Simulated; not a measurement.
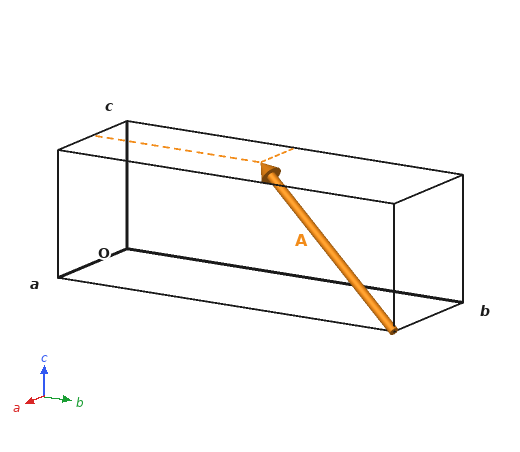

The arrow starts at a corner of the unit cell and ends on its surface; where a tip isn't a corner, dashed lines run from it parallel to the axes. Crystal: Rh, the input geometry of an electronic-structure calculation (not necessarily at equilibrium); the starting structure was generated, so it need not be a known form of this composition. All values are computed from the atomic coordinates in the standard setting (tolerance 0.002 Å).

a = 2.744 Å, b = 8.253 Å, c = 2.766 Å, α = 90.00°, β = 90.03°, γ = 90.00°.

**Index the direction.**

Arrow A runs from (1, 1, 0) to (1/2, 1/2, 1), so [−1 −1 2].

**How long is the vector ua + vb + wc?**

10.308 Å.

The calculation behind this (2 atoms in its input) needed 18 s of wall time on 2 threads of Intel Xeon Platinum 8488C (Sapphire Rapids). The host was shared, and the program was a development build.
